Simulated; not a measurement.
System: Sn (space group Pm-3m).

Computed with an electronic-structure code: plane-wave DFT, scalar-relativistic PAW made under PBE with cores redone for the functional, no dispersion; the given relaxed cell is scaled uniformly, energy at zero smearing counts from the unscaled cell, pressure at the given Fermi-Dirac smearing is positive in compression. All runs: no spin polarisation.

- wave cutoff: 420 eV
- smearing width: 0.1 eV

Settings that differ: revPBE: k mesh 11×11×11; BLYP: k mesh 16×16×16; V(given) differs: revPBE 29.96 Å³/atom, BLYP 31.97 Å³/atom.

What does the calculation give for the energy change per atom against V/V(given), with one curve for each functional? The cases: revPBE; BLYP.

The fitted equilibrium volumes, smallest first, are revPBE 30.17, BLYP 32.11 Å³/atom. The fitted bulk moduli, smallest first, are BLYP 34.9, revPBE 42.6 GPa.

revPBE:
```csv
V/V(given),energy change per atom (meV)
0.88,82.94
0.92,35.64
0.96,9.46
1.00,0.00
1.04,3.78
1.08,18.07
1.12,40.69
```

BLYP:
```csv
V/V(given),energy change per atom (meV)
0.88,69.48
0.92,29.27
0.96,7.41
1.00,0.00
1.04,4.01
1.08,17.06
1.12,37.26
```

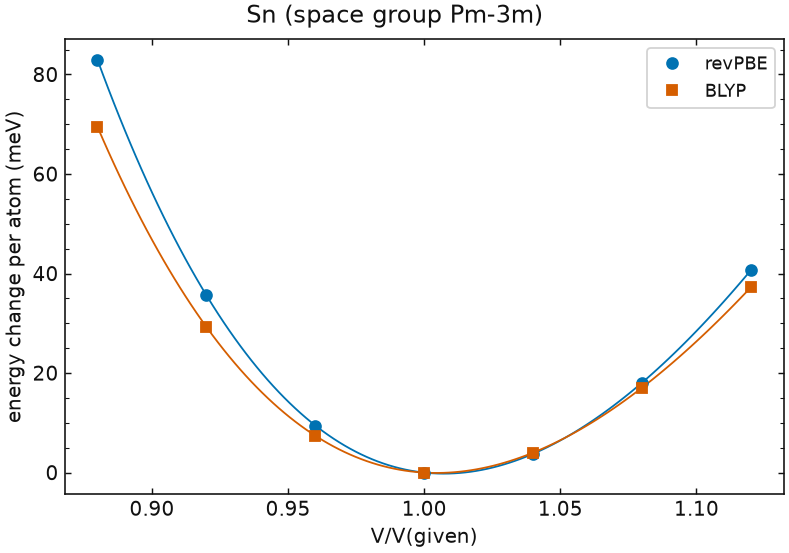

Wall times: revPBE equation of state (7 runs), 0.63 to 0.88 s each; BLYP equation of state (7 runs), 2.3 to 3.7 s each. They ran on 2 threads (processor not recorded). Each time covers all that its run computed. The program was a development build.
